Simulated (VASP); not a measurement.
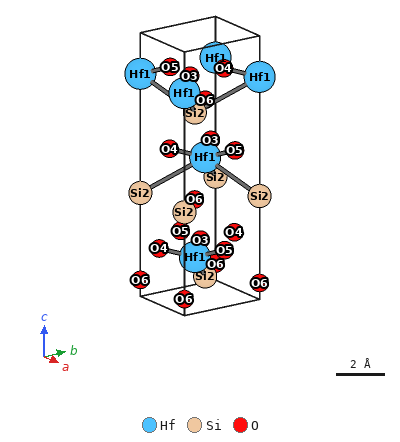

Fig. 1: The input geometry (ball-and-stick view of the cell 3 times as large as that of the calculation, set on its symmetry axes, seen slightly off an axis; atoms are numbered from 1 in the order of the input).

## Run report: HfSiO₄, geometry relaxation (part 1 of 5)

HfSiO₄ (R3m, 6 atoms in the cell), computed with Kohn-Sham DFT of a periodic cell, PBE, VASP PAW PBE potentials, recommended, no spin polarisation (VASP 6.6.1).

The structure was made by a generator; it need not be a known phase. The run did not end well.

### OSZICAR
```
N       E                     dE             d eps       ncg     rms          rms(c)
DAV:   1     0.228137819413E+03    0.22814E+03   -0.20716E+04   598   0.155E+03
DAV:   2    -0.287084856228E+02   -0.25685E+03   -0.25109E+03   746   0.350E+02
DAV:   3    -0.445986013224E+02   -0.15890E+02   -0.15666E+02   724   0.863E+01
DAV:   4    -0.448118516459E+02   -0.21325E+00   -0.21307E+00   703   0.110E+01
DAV:   5    -0.448165676178E+02   -0.47160E-02   -0.47157E-02   769   0.139E+00    0.127E+02
RMM:   6    -0.367379809032E+02    0.80786E+01   -0.46419E+01   598   0.361E+01    0.556E+01
RMM:   7    -0.421083972538E+02   -0.53704E+01   -0.13154E+01   606   0.212E+01    0.564E+01
RMM:   8    -0.358138454550E+02    0.62946E+01   -0.72075E+00   605   0.126E+01    0.179E+01
RMM:   9    -0.355457809781E+02    0.26806E+00   -0.62632E-01   606   0.467E+00    0.101E+01
RMM:  10    -0.354794194675E+02    0.66362E-01   -0.32171E-01   653   0.246E+00    0.293E+00
RMM:  11    -0.356669395016E+02   -0.18752E+00   -0.16278E-01   622   0.199E+00    0.153E+01
RMM:  12    -0.354625682031E+02    0.20437E+00   -0.15287E-01   635   0.188E+00    0.383E+00
RMM:  13    -0.354460910932E+02    0.16477E-01   -0.44661E-02   602   0.127E+00    0.326E-01
RMM:  14    -0.354477175346E+02   -0.16264E-02   -0.99881E-03   685   0.461E-01    0.992E-01
RMM:  15    -0.354469296178E+02    0.78792E-03   -0.19054E-03   605   0.245E-01    0.153E-01
RMM:  16    -0.354470582497E+02   -0.12863E-03   -0.68999E-04   503   0.143E-01    0.632E-02
RMM:  17    -0.354470029304E+02    0.55319E-04   -0.13367E-04   343   0.653E-02
   1 F= -.35447003E+02 E0= -.35392783E+02  d E =-.354470E+02
       N       E                     dE             d eps       ncg     rms          rms(c)
DAV:   1     0.206287990388E+01    0.37510E+02   -0.41094E+03   598   0.447E+02    0.100E+02
RMM:   2    -0.238543948158E+02   -0.25917E+02   -0.70733E+02   834   0.167E+02    0.588E+01
RMM:   3    -0.347269270156E+02   -0.10873E+02   -0.11993E+02   735   0.688E+01    0.482E+01
RMM:   4    -0.288629524664E+02    0.58640E+01   -0.46413E+01   723   0.377E+01    0.305E+01
RMM:   5    -0.334715952166E+02   -0.46086E+01   -0.45306E+01   684   0.338E+01    0.183E+01
RMM:   6    -0.309797308245E+02    0.24919E+01   -0.39579E+01   708   0.270E+01    0.942E+00
RMM:   7    -0.319000447723E+02   -0.92031E+00   -0.20425E+01   746   0.142E+01    0.926E+00
RMM:   8    -0.323488616101E+02   -0.44882E+00   -0.85093E+00   804   0.601E+00    0.129E+01
RMM:   9    -0.338210050866E+02   -0.14721E+01   -0.37335E+00   743   0.421E+00    0.180E+01
RMM:  10    -0.347969655386E+02   -0.97596E+00   -0.21176E+00   729   0.373E+00    0.197E+01
RMM:  11    -0.392868008082E+02   -0.44898E+01   -0.43569E+00   837   0.612E+00    0.244E+01
RMM:  12    -0.401395400096E+02   -0.85274E+00   -0.71461E-01   774   0.213E+00    0.253E+01
RMM:  13    -0.396133123358E+02    0.52623E+00   -0.10329E-01   680   0.935E-01    0.252E+01
RMM:  14    -0.299322913724E+02    0.96810E+01   -0.10911E+01  1087   0.118E+01    0.955E+00
RMM:  15    -0.299444461425E+02   -0.12155E-01   -0.39201E+00   900   0.334E+00    0.701E+00
RMM:  16    -0.299641932562E+02   -0.19747E-01   -0.69289E-01   825   0.171E+00    0.625E+00
RMM:  17    -0.300927474191E+02   -0.12855E+00   -0.11714E-01   732   0.946E-01    0.654E+00
RMM:  18    -0.303843603891E+02   -0.29161E+00   -0.14064E-01   901   0.134E+00    0.782E+00
RMM:  19    -0.305935153802E+02   -0.20915E+00   -0.12362E-01   845   0.106E+00    0.912E+00
RMM:  20    -0.302998181640E+02    0.29370E+00   -0.23578E-01   884   0.158E+00    0.914E+00
RMM:  21    -0.300917518411E+02    0.20807E+00   -0.22539E-01   884   0.137E+00    0.769E+00
RMM:  22    -0.303911896950E+02   -0.29944E+00   -0.32382E-01   961   0.182E+00    0.785E+00
RMM:  23    -0.303780389851E+02    0.13151E-01   -0.10529E-01   830   0.163E+00    0.753E+00
RMM:  24    -0.299406254894E+02    0.43741E+00   -0.41535E-01  1011   0.219E+00    0.439E+00
RMM:  25    -0.299197203367E+02    0.20905E-01   -0.99848E-02   820   0.700E-01    0.388E+00
RMM:  26    -0.298838416817E+02    0.35879E-01   -0.48263E-02   791   0.617E-01    0.335E+00
RMM:  27    -0.298678726838E+02    0.15969E-01   -0.36750E-02   802   0.513E-01    0.294E+00
RMM:  28    -0.297951846292E+02    0.72688E-01   -0.71315E-01  1026   0.229E+00    0.160E+00
RMM:  29    -0.298245552613E+02   -0.29371E-01   -0.21406E-01   877   0.799E-01    0.186E+00
RMM:  30    -0.298261436353E+02   -0.15884E-02   -0.34894E-02   665   0.373E-01    0.192E+00
RMM:  31    -0.298299007514E+02   -0.37571E-02   -0.28614E-02   683   0.240E-01    0.199E+00
RMM:  32    -0.298312391995E+02   -0.13384E-02   -0.53391E-03   551   0.136E-01    0.203E+00
RMM:  33    -0.298058328622E+02    0.25406E-01   -0.15478E-02   917   0.397E-01    0.156E+00
RMM:  34    -0.297927897603E+02    0.13043E-01   -0.18511E-02   846   0.322E-01    0.969E-01
RMM:  35    -0.297889814909E+02    0.38083E-02   -0.28038E-02   930   0.374E-01    0.478E-01
RMM:  36    -0.297895785665E+02   -0.59708E-03   -0.39487E-03   746   0.251E-01    0.451E-01
RMM:  37    -0.297931742385E+02   -0.35957E-02   -0.10417E-02   864   0.242E-01    0.687E-01
RMM:  38    -0.297919522250E+02    0.12220E-02   -0.13650E-03   612   0.138E-01    0.624E-01
RMM:  39    -0.297936063766E+02   -0.16542E-02   -0.41606E-03   668   0.151E-01    0.685E-01
RMM:  40    -0.297925628005E+02    0.10436E-02   -0.72041E-04   525   0.766E-02    0.611E-01
RMM:  41    -0.297914477038E+02    0.11151E-02   -0.11978E-03   546   0.915E-02    0.498E-01
RMM:  42    -0.297913394461E+02    0.10826E-03   -0.36781E-04   445   0.894E-02    0.473E-01
RMM:  43    -0.297903452427E+02    0.99420E-03   -0.86718E-04   524   0.911E-02    0.386E-01
RMM:  44    -0.297900504511E+02    0.29479E-03   -0.43756E-04   448   0.577E-02    0.341E-01
RMM:  45    -0.297896336229E+02    0.41683E-03   -0.43844E-04   454   0.568E-02    0.294E-01
RMM:  46    -0.297895092411E+02    0.12438E-03   -0.13564E-04   332   0.413E-02    0.289E-01
RMM:  47    -0.297894350404E+02    0.74201E-04   -0.13348E-04   279   0.353E-02
   2 F= -.29789435E+02 E0= -.29754180E+02  d E =0.565757E+01
       N       E                     dE             d eps       ncg     rms          rms(c)
DAV:   1    -0.349192378154E+02   -0.51297E+01   -0.66459E+02   598   0.193E+02    0.153E+01
RMM:   2    -0.356657889559E+02   -0.74655E+00   -0.40516E+01   603   0.437E+01    0.858E+00
RMM:   3    -0.346575195199E+02    0.10083E+01   -0.70463E+00   641   0.177E+01    0.691E+00
RMM:   4    -0.344761408865E+02    0.18138E+00   -0.11964E+00   653   0.703E+00    0.464E+00
RMM:   5    -0.343914046224E+02    0.84736E-01   -0.98846E-01   703   0.480E+00    0.482E+00
RMM:   6    -0.343718968324E+02    0.19508E-01   -0.54385E-01   643   0.345E+00    0.291E+00
RMM:   7    -0.343123799295E+02    0.59517E-01   -0.90158E-02   662   0.154E+00    0.112E+00
RMM:   8    -0.342997398688E+02    0.12640E-01   -0.86558E-02   690   0.118E+00    0.316E-01
RMM:   9    -0.343004035446E+02   -0.66368E-03   -0.13989E-02   716   0.466E-01    0.234E-01
RMM:  10    -0.343006618588E+02   -0.25831E-03   -0.41161E-03   678   0.201E-01    0.176E-01
RMM:  11    -0.343003517288E+02    0.31013E-03   -0.79813E-04   465   0.121E-01    0.540E-02
RMM:  12    -0.343004563519E+02   -0.10462E-03   -0.12320E-03   544   0.106E-01    0.921E-02
RMM:  13    -0.343004241864E+02    0.32166E-04   -0.92586E-05   314   0.426E-02
   3 F= -.34300424E+02 E0= -.34259752E+02  d E =0.114658E+01
       N       E                     dE             d eps       ncg     rms          rms(c)
DAV:   1    -0.375605217746E+02   -0.32601E+01   -0.26581E+02   598   0.125E+02    0.133E+01
RMM:   2    -0.382892480570E+02   -0.72873E+00   -0.15355E+01   603   0.259E+01    0.843E+00
RMM:   3    -0.370075895822E+02    0.12817E+01   -0.28374E+00   612   0.109E+01    0.639E+00
RMM:   4    -0.369192438310E+02    0.88346E-01   -0.33611E-01   634   0.392E+00    0.348E+00
RMM:   5    -0.371919542229E+02   -0.27271E+00   -0.94146E-01   703   0.389E+00    0.771E+00
RMM:   6    -0.368988529725E+02    0.29310E+00   -0.67862E-01   696   0.334E+00    0.251E+00
RMM:   7    -0.368900442988E+02    0.88087E-02   -0.93172E-02   738   0.127E+00    0.213E+00
RMM:   8    -0.368515057101E+02    0.38539E-01   -0.18269E-02   627   0.649E-01    0.872E-01
RMM:   9    -0.368482535146E+02    0.32522E-02   -0.16771E-02   705   0.403E-01    0.295E-01
RMM:  10    -0.368492933207E+02   -0.10398E-02   -0.22131E-03   529   0.228E-01    0.379E-01
RMM:  11    -0.368483931221E+02    0.90020E-03   -0.18942E-03   550   0.131E-01    0.382E-02
RMM:  12    -0.368486307035E+02   -0.23758E-03   -0.24634E-04   398   0.763E-02    0.161E-01
RMM:  13    -0.368484585810E+02    0.17212E-03   -0.30982E-04   423   0.555E-02    0.151E-02
RMM:  14    -0.368484720526E+02   -0.13472E-04   -0.56927E-05   258   0.310E-02
   4 F= -.36848472E+02 E0= -.36797659E+02  d E =-.140147E+01
       N       E                     dE             d eps       ncg     rms          rms(c)
DAV:   1    -0.402343020222E+02   -0.33858E+01   -0.41767E+02   598   0.160E+02    0.299E+01
RMM:   2    -0.427512720396E+02   -0.25170E+01   -0.29705E+01   599   0.356E+01    0.137E+01
RMM:   3    -0.391330007080E+02    0.36183E+01   -0.60271E+00   599   0.158E+01    0.132E+01
RMM:   4    -0.390586678656E+02    0.74333E-01   -0.58748E-01   606   0.572E+00    0.500E+00
RMM:   5    -0.402311650365E+02   -0.11725E+01   -0.26528E+00   688   0.601E+00    0.124E+01
RMM:   6    -0.388911673848E+02    0.13400E+01   -0.12391E+00   661   0.465E+00    0.191E+00
RMM:   7    -0.390076503470E+02   -0.11648E+00   -0.37678E-01   679   0.226E+00    0.388E+00
RMM:   8    -0.389226984150E+02    0.84952E-01   -0.15206E-01   629   0.151E+00    0.319E+00
RMM:   9    -0.389190849202E+02    0.36135E-02   -0.24125E-02   676   0.632E-01    0.264E+00
RMM:  10    -0.389224374572E+02   -0.33525E-02   -0.40327E-03   646   0.251E-01    0.261E+00
RMM:  11    -0.389114267282E+02    0.11011E-01   -0.43490E-02   785   0.733E-01    0.139E+00
RMM:  12    -0.389033331548E+02    0.80936E-02   -0.27616E-03   562   0.305E-01    0.214E-01
RMM:  13    -0.389032350887E+02    0.98066E-04   -0.46734E-04   456   0.118E-01
   5 F= -.38903235E+02 E0= -.38835961E+02  d E =-.345623E+01
       N       E                     dE             d eps       ncg     rms          rms(c)
DAV:   1    -0.391307153388E+02   -0.22738E+00   -0.37487E+01   696   0.481E+01    0.149E+01
RMM:   2    -0.404143522750E+02   -0.12836E+01   -0.37660E+00   598   0.112E+01    0.916E+00
RMM:   3    -0.390595492718E+02    0.13548E+01   -0.13755E+00   598   0.659E+00    0.932E+00
RMM:   4    -0.390912175766E+02   -0.31668E-01   -0.11308E-01   598   0.236E+00    0.472E+00
RMM:   5    -0.390405731022E+02    0.50644E-01   -0.22690E-01   644   0.209E+00    0.532E+00
RMM:   6    -0.390550673715E+02   -0.14494E-01   -0.15495E-01   637   0.183E+00    0.452E+00
RMM:   7    -0.389901105596E+02    0.64957E-01   -0.91396E-03   598   0.662E-01    0.259E+00
RMM:   8    -0.389767222537E+02    0.13388E-01   -0.27133E-03   606   0.260E-01    0.182E+00
RMM:   9    -0.389728699265E+02    0.38523E-02   -0.18150E-03   604   0.176E-01    0.161E+00
RMM:  10    -0.389662134864E+02    0.66564E-02   -0.70827E-03   729   0.280E-01    0.319E-01
RMM:  11    -0.389661706449E+02    0.42842E-04   -0.37445E-04   421   0.135E-01
   6 F= -.38966171E+02 E0= -.38896011E+02  d E =-.351917E+01
       N       E                     dE             d eps       ncg     rms          rms(c)
DAV:   1    -0.390069467751E+02   -0.40733E-01   -0.51661E+00   598   0.178E+01    0.564E+00
RMM:   2    -0.392942676722E+02   -0.28732E+00   -0.32360E-01   598   0.351E+00    0.759E+00
RMM:   3    -0.390393146323E+02    0.25495E+00   -0.21400E-01   612   0.256E+00    0.518E+00
RMM:   4    -0.389939460760E+02    0.45369E-01   -0.20233E-02   599   0.105E+00    0.150E+00
RMM:   5    -0.389868018605E+02    0.71442E-02   -0.52533E-03   600   0.421E-01    0.336E-01
RMM:   6    -0.389871676320E+02   -0.36577E-03   -0.14423E-03   605   0.243E-01    0.435E-01
RMM:   7    -0.389868740228E+02    0.29361E-03   -0.49883E-04   444   0.108E-01    0.856E-02
RMM:   8    -0.389868673741E+02    0.66487E-05   -0.80484E-05   338   0.502E-02
   7 F= -.38986867E+02 E0= -.38917496E+02  d E =-.353986E+01
       N       E                     dE             d eps       ncg     rms          rms(c)
DAV:   1    -0.446423223982E+02   -0.56554E+01   -0.33067E+02   598   0.146E+02    0.162E+01
RMM:   2    -0.451134956799E+02   -0.47117E+00   -0.10593E+01   615   0.228E+01    0.118E+01
RMM:   3    -0.437194347485E+02    0.13941E+01   -0.31948E+00   614   0.102E+01    0.622E+00
RMM:   4    -0.431471490955E+02    0.57229E+00   -0.11702E+00   620   0.594E+00    0.410E+00
RMM:   5    -0.429673119614E+02    0.17984E+00   -0.31258E-01   637   0.331E+00    0.302E+00
RMM:   6    -0.429510920792E+02    0.16220E-01   -0.14168E-01   645   0.216E+00    0.542E-01
RMM:   7    -0.429511167289E+02   -0.24650E-04   -0.33775E-02   697   0.927E-01    0.495E-01
RMM:   8    -0.429512923457E+02   -0.17562E-03   -0.61986E-03   673   0.393E-01    0.349E-01
RMM:   9    -0.429519084885E+02   -0.61614E-03   -0.14078E-03   567   0.219E-01    0.242E-01
RMM:  10    -0.429516091372E+02    0.29935E-03   -0.96723E-04   570   0.161E-01    0.195E-01
RMM:  11    -0.429514822787E+02    0.12686E-03   -0.11622E-04   339   0.629E-02    0.455E-02
RMM:  12    -0.429514801246E+02    0.21541E-05   -0.47955E-05   323   0.369E-02
   8 F= -.42951480E+02 E0= -.42897263E+02  d E =-.396461E+01
       N       E                     dE             d eps       ncg     rms          rms(c)
DAV:   1    -0.528329814502E+02   -0.98815E+01   -0.16945E+03   598   0.360E+02    0.848E+01
RMM:   2    -0.472726978105E+02    0.55603E+01   -0.44894E+01   598   0.548E+01    0.381E+01
RMM:   3    -0.438451525003E+02    0.34275E+01   -0.11447E+01   602   0.250E+01    0.848E+00
RMM:   4    -0.435541835956E+02    0.29097E+00   -0.18521E+00   609   0.106E+01    0.465E+00
RMM:   5    -0.435561474219E+02   -0.19638E-02   -0.58092E-01   641   0.502E+00    0.367E+00
RMM:   6    -0.435677981499E+02   -0.11651E-01   -0.10113E-01   618   0.223E+00    0.137E+00
RMM:   7    -0.435681540637E+02   -0.35591E-03   -0.52171E-02   598   0.162E+00    0.992E-01
RMM:   8    -0.435673859558E+02    0.76811E-03   -0.79520E-03   603   0.655E-01    0.157E-01
RMM:   9    -0.435676267638E+02   -0.24081E-03   -0.24791E-03   620   0.312E-01    0.217E-01
RMM:  10    -0.435676471328E+02   -0.20369E-04   -0.36600E-04   399   0.130E-01
   9 F= -.43567647E+02 E0= -.43567647E+02  d E =-.458078E+01
       N       E                     dE             d eps       ncg     rms          rms(c)
DAV:   1    -0.570476529666E+02   -0.13480E+02   -0.83171E+02   598   0.237E+02    0.640E+01
RMM:   2    -0.506318585417E+02    0.64158E+01   -0.36633E+01   611   0.422E+01    0.321E+01
RMM:   3    -0.463204231265E+02    0.43114E+01   -0.97596E+00   598   0.197E+01    0.187E+01
RMM:   4    -0.452670852446E+02    0.10533E+01   -0.37450E+00   613   0.120E+01    0.773E+00
RMM:   5    -0.448042963749E+02    0.46279E+00   -0.96455E-01   618   0.578E+00    0.383E+00
RMM:   6    -0.447932405727E+02    0.11056E-01   -0.28223E-01   675   0.271E+00    0.356E+00
RMM:   7    -0.448014236585E+02   -0.81831E-02   -0.64739E-02   621   0.145E+00    0.271E+00
RMM:   8    -0.448380063848E+02   -0.36583E-01   -0.14441E-01   670   0.179E+00    0.234E+00
RMM:   9    -0.447952724640E+02    0.42734E-01   -0.13830E-01   682   0.150E+00    0.951E-01
RMM:  10    -0.447841452983E+02    0.11127E-01   -0.91816E-03   580   0.501E-01    0.199E-01
RMM:  11    -0.447840663610E+02    0.78937E-04   -0.19793E-03   531   0.218E-01    0.949E-02
RMM:  12    -0.447841070984E+02   -0.40737E-04   -0.38320E-04   427   0.103E-01
  10 F= -.44784107E+02 E0= -.44750837E+02  d E =-.579724E+01
       N       E                     dE             d eps       ncg     rms          rms(c)
DAV:   1    -0.486511628544E+02   -0.38671E+01   -0.20017E+02   598   0.116E+02    0.280E+01
RMM:   2    -0.474774453591E+02    0.11737E+01   -0.53267E+00   606   0.168E+01    0.113E+01
RMM:   3    -0.470082867834E+02    0.46916E+00   -0.90576E-01   601   0.701E+00    0.456E+00
RMM:   4    -0.469099405072E+02    0.98346E-01   -0.33954E-01   612   0.374E+00    0.129E+00
RMM:   5    -0.469095873911E+02    0.35312E-03   -0.64083E-02   662   0.149E+00    0.130E+00
RMM:   6    -0.469105740430E+02   -0.98665E-03   -0.95055E-03   686   0.589E-01    0.882E-01
RMM:   7    -0.469105522868E+02    0.21756E-04   -0.27414E-03   612   0.391E-01    0.223E-01
RMM:   8    -0.469105992131E+02   -0.46926E-04   -0.63470E-04   495   0.158E-01
  11 F= -.46910599E+02 E0= -.46908671E+02  d E =-.792373E+01
       N       E                     dE             d eps       ncg     rms          rms(c)
DAV:   1    -0.470966983420E+02   -0.18615E+00   -0.17179E+01   745   0.347E+01    0.118E+01
RMM:   2    -0.469665992023E+02    0.13010E+00   -0.41664E-01   598   0.472E+00    0.511E+00
RMM:   3    -0.469124665212E+02    0.54133E-01   -0.99502E-02   598   0.229E+00    0.138E+00
RMM:   4    -0.469079035915E+02    0.45629E-02   -0.22925E-02   613   0.105E+00    0.485E-01
RMM:   5    -0.469081185396E+02   -0.21495E-03   -0.46911E-03   664   0.400E-01    0.499E-01
RMM:   6    -0.469082087554E+02   -0.90216E-04   -0.59636E-04   452   0.159E-01
  12 F= -.46908209E+02 E0= -.46908200E+02  d E =-.792134E+01
```

Cost: the PBE cell relaxation behind this (6 atoms in its input) lasted 4.2 min of wall time on 2 MPI ranks of Intel Xeon Platinum 8488C (Sapphire Rapids). Launch command: `mpirun -np 2 vasp_std > vasp.out`. The host was shared with other jobs.
